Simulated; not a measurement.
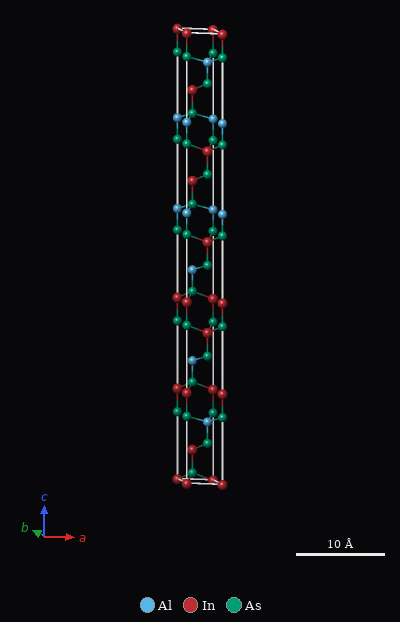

**Figure 1.** The structure (ball-and-stick view of the cell 3 times as large as that of the calculation, set on its symmetry axes, seen slightly off an axis). An atom can appear more than once, as a periodic image.

# Band-structure calculation, with input and output: Al2In3As5

- system: Al2In3As5 (10 atoms in the cell)
- method: DFT PBE, scalar-relativistic, plane waves, PAW, no spin polarisation

The structure was made by a generator, so it may or may not be a known phase.

Log:
```
basis.fft_grid_basis auto: the FFT boxes are laid along the combinations [[1, 0, -1], [0, 1, -1], [0, 0, 1]] of the cell's own vectors, 4.241, 4.241 and 17.518 Å long. The dense box has 30×30×120 points. Along the cell's own vectors, as sized, it would have 120×120×120, 16.00 times as many. Of the 6 symmetry operations that the crystal satisfies within crystal.symmetry.tolerance (time reversal apart; of a slab, those that keep its plane) the dense box along the cell's own vectors carries 6, and the one as laid loses 4 of those. basis.fft_grid_basis: typed keeps the cell's own vectors: state it where this run's energies or levels are differenced outside the engine with another run's, or held beside a run that keeps those vectors.
scf.n_extra_bands = 25 over 60 filled bands (N_el = 120.0): the run solves 85 bands
Engine: dft, aarch64-unknown-linux-gnu
Pseudopotentials: kind: paw
Pseudopotential: Al, paw, valence charge 3, recommended cutoff 420 eV (normal), Al.paw
Pseudopotential: In, paw, valence charge 13, recommended cutoff 420 eV (normal), In.paw
Pseudopotential: As, paw, valence charge 15, recommended cutoff 420 eV (normal), As.paw
Functional definition: PBE
  parameter kappa = 0.804
  parameter beta = 0.06672455060314922
  exchange = pbe_x(kappa = kappa, mu = beta*pi^2/3)
  correlation = pbe_c(beta = beta)
Crystal: 10 atoms, lattice volume = 270.128 Å³
Basis set: ecut = 420 eV, 5271 PW (Γ), FFT grids on a1−a3, a2−a3, a3, exchange–correlation on 60×60×240 points (8 copies of the dense FFT grid, shifted against one another)
Bands: 85, of which v1, the nominal top of the filled ones, is band 60 counted from 1 (59 counted from 0)
Symmetry: 6 space group operations
Space group: R3m (ITA 160), of the structure as read, at distance tolerance 6.5e-5 Å
k-points: 189 of 1728 (time reversal used)
Non-local potential: Al, projectors of the file, l = 0: 2, l = 1: 2, l = 2: 1
Non-local potential: In, projectors of the file, l = 0: 2, l = 1: 2, l = 2: 2, l = 3: 2
Non-local potential: As, projectors of the file, l = 0: 2, l = 1: 2, l = 2: 3, l = 3: 1
PAW form: soft (Blöchl's): semilocal exchange-correlation on the pseudo side does not see the compensation charge
PAW one-centre angular grid: Al, 110 points (default); XC on 64 Gauss nodes
PAW one-centre angular grid: In, 590 points (default); XC on 64 Gauss nodes
PAW one-centre angular grid: As, 590 points (default); XC on 64 Gauss nodes
Initial density: superposition of atomic densities (neutral atoms: chi_scale 0, normalization atom), corrected by the library's trained network
Initial wavefunctions: pseudopotential atomic-orbital guess
Functional: x = pbe(κ = 0.804, μ = 0.2195149727645171), c = pbe(β = 0.06672455060314922)
SCF iter   1: F=—  HF=-42152.384835 eV  |F-HF|=—  |Δ(HF+E_count)|=         —  Δρ=2.41e-3  dr2=5.49e-2  ethr=1.77e-3  ⟨swp⟩=6.0  Hψ=63942  notcnv=0  defer=1311
preconditioner: auto → Resta (q_TF=auto, 2.383 Å⁻¹)  ε∞=2.8  [insulator: Δε(μ)=0.149 eV  Ē_g=14.158 eV  σ=0.010 eV  W_gap=1.00  n_scr=66 (ndim 8)  ℏωp=18.9 eV  f_vac=0.069  D(μ)=0.00/eV (n_scr^D=0)  ε∞_Penn≈2.8]
SCF iter   2: F=—  HF=-42152.367782 eV  |F-HF|=—  |Δ(HF+E_count)|=   1.71e-2  Δρ=1.13e-3  dr2=7.66e-3  ethr=4.58e-5  ⟨swp⟩=3.1  Hψ=26279  notcnv=0  defer=3571
SCF iter   3: F=—  HF=-42152.366482 eV  |F-HF|=—  |Δ(HF+E_count)|=   1.30e-3  Δρ=4.63e-4  dr2=2.29e-3  ethr=6.39e-6  ⟨swp⟩=2.0  Hψ=16433  notcnv=0  defer=3571
SCF iter   4: F=—  HF=-42152.366369 eV  |F-HF|=—  |Δ(HF+E_count)|=   1.12e-4  Δρ=2.32e-4  dr2=4.94e-4  ethr=1.91e-6  ⟨swp⟩=2.0  Hψ=15723  notcnv=0  defer=3571
SCF iter   5: F=—  HF=-42152.366402 eV  |F-HF|=—  |Δ(HF+E_count)|=   3.29e-5  Δρ=9.99e-5  dr2=4.74e-5  ethr=4.11e-7  ⟨swp⟩=2.0  Hψ=14601  notcnv=0  defer=3571
SCF iter   6: F=—  HF=-42152.366323 eV  |F-HF|=—  |Δ(HF+E_count)|=   7.91e-5  Δρ=3.11e-5  dr2=1.07e-5  ethr=3.95e-8  ⟨swp⟩=2.0  Hψ=20814  notcnv=0  defer=3571
SCF iter   7: F=—  HF=-42152.366326 eV  |F-HF|=—  |Δ(HF+E_count)|=   3.18e-6  Δρ=1.60e-5  dr2=3.61e-6  ethr=8.91e-9  ⟨swp⟩=2.0  Hψ=20148  notcnv=0  defer=3571
SCF iter   8: F=—  HF=-42152.366327 eV  |F-HF|=—  |Δ(HF+E_count)|=   1.01e-6  Δρ=6.98e-6  dr2=2.62e-7  ethr=3.00e-9  ⟨swp⟩=2.0  Hψ=15110  notcnv=0  defer=3571
SCF iter   9: F=-42152.366328 eV  HF=-42152.366328 eV  |F-HF|=5.79e-8  |Δ(HF+E_count)|=   2.73e-7  Δρ=2.70e-6  dr2=2.24e-8  ethr=8.33e-11  ⟨swp⟩=12.1  Hψ=86411  notcnv=0
SCF 1 converged in 9 iterations: F = -42152.366328 eV  dr2 = 2.24e-8
  greatest PAW one-centre occupation: 0.999 electrons in one spin orbital (limit 2), on the As atom at site 5 (counted from 0), in its partial waves of l = 2
NSCF: frozen V_eff on 101 k-points
NSCF: frozen V_eff on 344 k-points
SCF converged after 9 iterations
Free energy (F): -42152.366328 eV
Harris-Foulkes:  -42152.366328 eV  (|F-HF|=5.79e-8)
Internal energy: -42152.366328 eV  (E = F + TS)
E sigma→0 (E₀):  -42152.366328 eV
Fermi energy:    6.916984 eV
--- Per-component energies (eV) ---
  E_band       = -1538.670937
  E_kinetic    = 1287.358769
  E_local      = -14948.473573  (includes V_loc(G=0)·N_el)
  E_nonlocal   = -2230.386294
  E_hartree    = 7431.667162
  E_xc         = -1118.690135
  E_vxc        = -748.629234  (∫ρ·V_xc dr)
  E_paw        = -22578.123096  (= ΣΔE_a)
  E_vpaw       = 238.123680  (= ΣTr[D̂ρ^β])
  E_aug_tail   = 0.000115  (compensation charges beyond the density's cutoff)
  E_ewald      = -9995.719277
  E_smearing   = -0.000000  (= −TS)
  E_closure    = 0.000000  (closes the sum)
  Σ components = -42152.366328   (vs F -42152.366328, Δ=0.00e0)
--- Forces (eV/Å), atoms counted from 1 ---
  atom   1  Al     0.00000000     0.00000000     0.00083351
  atom   2  Al     0.00000000     0.00000000     0.00081971
  atom   3  In     0.00000000     0.00000000    -0.00032617
  atom   4  In     0.00000000     0.00000000     0.00063491
  atom   5  In    -0.00000000     0.00000000     0.00020625
  atom   6  As     0.00000000    -0.00000000    -0.00014546
  atom   7  As     0.00000000     0.00000000    -0.00075191
  atom   8  As     0.00000000     0.00000000    -0.00060774
  atom   9  As     0.00000000    -0.00000000    -0.00034750
  atom  10  As     0.00000000    -0.00000000    -0.00029988
  max |Σ_I F_I| component: 1.57e-5 eV/Å
--- Stress (GPa, compression-positive) ---
       -0.000822       0.000000       0.000000
        0.000000      -0.000822      -0.000000
        0.000000      -0.000000       0.001489
  P = ⅓ Tr σ = -0.0001 GPa (-0.001 kbar)
--- Band table (eV; the first three rows and the last of 189) ---
  k-point 0: bands = ["-28.1270", "-28.1185", "-28.1185", "-28.1079", "-28.1079", "-28.1059", "-28.0975", "-28.0975", "-28.0869", "-28.0869", "-28.0156", "-28.0093", "-28.0093", "-27.9973", "-27.9973", "-27.9673", "-27.9673", "-27.9543", "-27.9516", "-27.9516", "-27.9497", "-27.9497", "-27.9367", "-27.9340", "-27.9340", "-7.4958", "-7.4669", "-7.4355", "-7.4264", "-7.4264", "-7.4127", "-7.4127", "-7.3933", "-7.3933", "-7.3221", "-7.3221", "-7.3101", "-7.3101", "-7.2896", "-7.2896", "-4.8644", "-4.5372", "-4.4649", "-3.7391", "-3.7126", "1.5435", "1.6332", "3.6681", "4.1049", "5.6377", "5.6377", "5.6993", "5.6993", "6.3885", "6.3885", "6.5696", "6.5696", "6.5822", "6.8495", "6.8495", "6.9839", "7.9437", "8.0039", "8.3734", "8.5388", "10.5677", "10.5677", "10.6923", "10.8393", "10.8393", "11.0764", "11.2932", "11.2932", "11.5483", "11.5483", "11.6980", "11.6980", "11.8378", "13.6307", "13.6887", "14.4950", "14.7819", "14.7819", "15.2159", "15.2159"]
  k-point 1: bands = ["-28.1270", "-28.1186", "-28.1185", "-28.1079", "-28.1079", "-28.1059", "-28.0975", "-28.0975", "-28.0869", "-28.0869", "-28.0156", "-28.0093", "-28.0093", "-27.9973", "-27.9972", "-27.9673", "-27.9673", "-27.9543", "-27.9516", "-27.9516", "-27.9497", "-27.9497", "-27.9367", "-27.9340", "-27.9340", "-7.5000", "-7.4696", "-7.4444", "-7.4234", "-7.4220", "-7.4141", "-7.4096", "-7.3925", "-7.3901", "-7.3240", "-7.3219", "-7.3118", "-7.3099", "-7.2910", "-7.2893", "-4.8055", "-4.4872", "-4.4051", "-3.7055", "-3.6604", "1.5528", "1.6725", "3.5778", "4.0286", "5.1382", "5.3119", "5.5176", "5.6227", "5.8391", "5.9162", "6.2396", "6.2512", "6.5640", "6.5641", "6.7381", "7.8245", "8.4068", "8.4369", "8.8195", "8.9331", "10.4117", "10.4835", "10.7397", "10.8397", "10.9327", "11.0182", "11.1535", "11.2510", "11.4568", "11.7125", "11.7395", "11.9691", "12.1509", "13.5160", "13.6619", "14.2406", "14.4775", "14.8233", "15.1126", "15.2930"]
  k-point 2: bands = ["-28.1269", "-28.1186", "-28.1185", "-28.1079", "-28.1078", "-28.1058", "-28.0975", "-28.0975", "-28.0869", "-28.0868", "-28.0156", "-28.0093", "-28.0093", "-27.9973", "-27.9971", "-27.9673", "-27.9672", "-27.9542", "-27.9516", "-27.9516", "-27.9497", "-27.9496", "-27.9366", "-27.9340", "-27.9340", "-7.5124", "-7.4803", "-7.4647", "-7.4156", "-7.4152", "-7.4135", "-7.4014", "-7.3889", "-7.3816", "-7.3287", "-7.3208", "-7.3162", "-7.3088", "-7.2947", "-7.2881", "-4.6348", "-4.3435", "-4.2320", "-3.6023", "-3.5223", "1.5717", "1.7504", "3.2683", "3.6384", "4.3075", "4.6411", "4.8318", "5.2607", "5.3468", "5.3958", "5.6987", "5.9741", "6.3374", "6.3682", "6.5285", "8.4895", "8.9016", "9.0577", "9.2016", "9.5739", "9.8954", "10.3976", "10.7991", "11.0458", "11.1160", "11.2462", "11.2479", "11.4976", "11.8315", "11.9027", "12.2739", "12.4194", "12.5973", "12.9297", "13.2034", "13.9271", "14.3210", "14.5449", "14.9227", "15.3364"]
  k-point 188: bands = ["-28.1270", "-28.1185", "-28.1185", "-28.1079", "-28.1079", "-28.1059", "-28.0975", "-28.0975", "-28.0869", "-28.0869", "-28.0156", "-28.0093", "-28.0093", "-27.9973", "-27.9973", "-27.9673", "-27.9673", "-27.9543", "-27.9516", "-27.9516", "-27.9497", "-27.9497", "-27.9367", "-27.9340", "-27.9340", "-7.4958", "-7.4669", "-7.4355", "-7.4264", "-7.4264", "-7.4127", "-7.4127", "-7.3933", "-7.3933", "-7.3221", "-7.3221", "-7.3101", "-7.3101", "-7.2896", "-7.2896", "-4.7914", "-4.7484", "-4.1267", "-4.0998", "-3.5489", "1.2197", "2.3938", "2.7180", "5.2673", "5.4364", "5.6267", "5.6267", "5.7155", "5.7155", "6.3414", "6.3414", "6.6560", "6.6560", "6.8038", "6.8038", "7.7147", "7.8570", "8.1397", "8.1971", "8.4566", "10.6453", "10.6453", "10.6570", "10.7581", "10.7581", "10.8393", "11.3385", "11.3385", "11.4200", "11.4200", "11.7840", "11.7840", "12.3552", "13.1904", "13.7789", "14.9652", "14.9652", "14.9959", "15.0403", "15.1599"]
--- Löwdin populations: 10 sites ---
  site symbol       q [e]
     0     Al      2.6158
     1     Al      2.6153
     2     In     12.7213
     3     In     12.7049
     4     In     12.7182
     5     As     15.2533
     6     As     15.2779
     7     As     15.3001
     8     As     15.2783
     9     As     15.3024
  spilling = 0.001770 (of n_electrons = 120.000000)
--- Bader charges: 10 sites ---
  site symbol  charge [e]  shift [e]
     0     Al      1.8707     0.0017
     1     Al      1.8710     0.0017
     2     In      0.7326     0.0021
     3     In      0.7495     0.0021
     4     In      0.7373     0.0021
     5     As     -0.7476     0.0021
     6     As     -1.0458     0.0014
     7     As     -1.5588     0.0009
     8     As     -1.0496     0.0014
     9     As     -1.5594     0.0009
  estimated error of the sums over rays = 3.4e-4 e
```

File bader_charges.tsv:
```
# site	symbol	x_ang	y_ang	z_ang	partial_charge_e	electrons	volume_ang3	relative_density_drop	shared_charge_e	partial_wave_shift_e
# quadrature_error_electrons = 3.4e-4
0	Al	0.0000	0.0000	41.6742	1.87066	11.12934	9.85	-	1.87066	0.00165
1	Al	0.0000	0.0000	31.1850	1.87105	11.12895	9.84	-	1.87105	0.00165
2	In	0.0000	0.0000	51.9486	0.73261	48.26739	24.24	-	0.73261	0.00207
3	In	0.0000	0.0000	20.8874	0.74951	48.25049	24.14	-	0.74951	0.00213
4	In	0.0000	0.0000	10.3963	0.73733	48.26267	24.12	-	0.73733	0.00206
5	As	0.0000	0.0000	18.2273	-0.74759	33.74759	32.26	-	-0.74759	0.00214
6	As	0.0000	0.0000	39.2020	-1.04576	34.04576	33.37	-	-1.04576	0.00136
7	As	0.0000	0.0000	7.7176	-1.55879	34.55879	39.46	-	-1.55879	0.00095
8	As	0.0000	0.0000	28.7135	-1.04964	34.04964	33.35	-	-1.04964	0.00136
9	As	0.0000	0.0000	49.2668	-1.55939	34.55939	39.49	-	-1.55939	0.00095
```

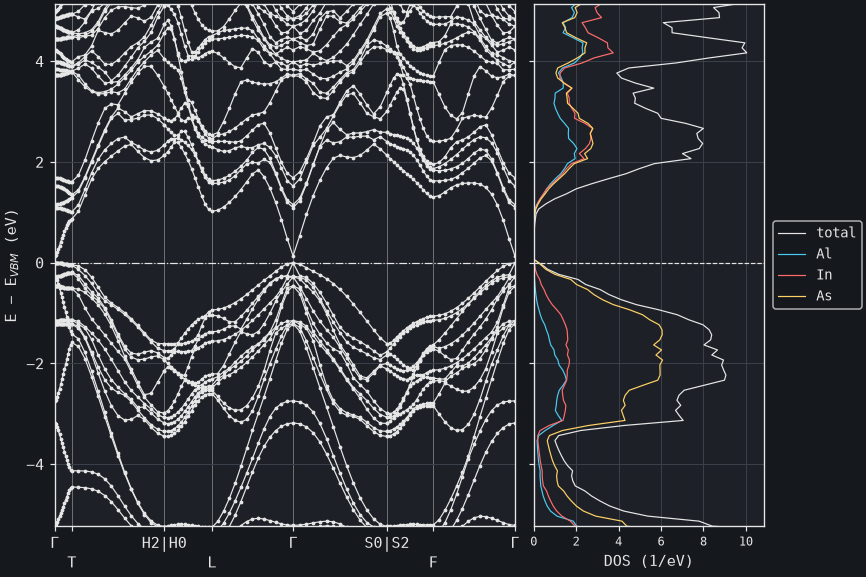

**Figure 2.** Band structure along Γ–T–H2|H0–L–Γ–S0|S2–F–Γ and density of states (projected on Löwdin-orthogonalised atomic shells), with energies from the valence-band top. There is a gap of 0.13 eV on this path, direct, at Γ.

The run was set up as follows.

Input:
```yaml
crystal:
  lattice:
    - [2.1202641943, 1.2241351033, 17.3460103]
    - [-2.1202641943, 1.2241351033, 17.3460103]
    - [0.0, -2.4482702066, 17.3460103]
  atoms:
    - { symbol: Al, position: [0.800842, 0.800842, 0.800842] }
    - { symbol: Al, position: [0.599273, 0.599273, 0.599273] }
    - { symbol: In, position: [0.998282, 0.998282, 0.998282] }
    - { symbol: In, position: [0.401387, 0.401387, 0.401387] }
    - { symbol: In, position: [0.199782, 0.199782, 0.199782] }
    - { symbol: As, position: [0.350268, 0.350268, 0.350268] }
    - { symbol: As, position: [0.753333, 0.753333, 0.753333] }
    - { symbol: As, position: [0.148307, 0.148307, 0.148307] }
    - { symbol: As, position: [0.551779, 0.551779, 0.551779] }
    - { symbol: As, position: [0.946746, 0.946746, 0.946746] }
basis:
  ecutwfc: 420
kpoints:
  mp_grid: { grid: [12, 12, 12] }
  band_path:
    path:
      - [[0.0, 0.0, 0.0], [-0.5, -0.5, -0.5], [-0.5, -0.1699869, -0.8300131]]
      - [[-0.1699869, 0.1699869, -0.5], [0.0, 0.0, -0.5], [0.0, 0.0, 0.0], [0.0, 0.33499345, -0.33499345]]
      - [[-0.33499345, 0.0, -0.66500655], [-0.5, 0.0, -0.5], [0.0, 0.0, 0.0]]
    npoints: 14
hamiltonian:
  xc: pbe
scf:
  occupations: { method: gaussian, width: 0.01 }
  n_extra_bands: 25
output:
  forces: true
  stress: true
  eigenvalues: true
  populations: true
  dos: { projected: true, de: 0.02, nscf_kmesh: { grid: [15, 15, 15] } }
  bader: true
```

Command:
```bash
dft run input.yaml --threads 4 --pin off --max-ram 8192MiB --backend cpu --events-out ev --progress --plain --runs-dir out
```

Results in brief:

- outcome: converged
- space group (tolerance 0.01 Å): R3m (160)
- electrons treated: 120
- free energy: −42152.3663 eV
- Fermi energy: 6.917 eV
- gap on the k-point mesh: 0.13 eV
- gap on the band path: 0.13 eV
- pressure: 0.00 GPa
- largest force (length of the vector): 0.001 eV/Å
- hardware: 4 threads of Arm Neoverse N1, 54 GiB of memory available, shared host
- wall time: 14 min (CPU time 55 min)
- peak memory: 4.8 GiB
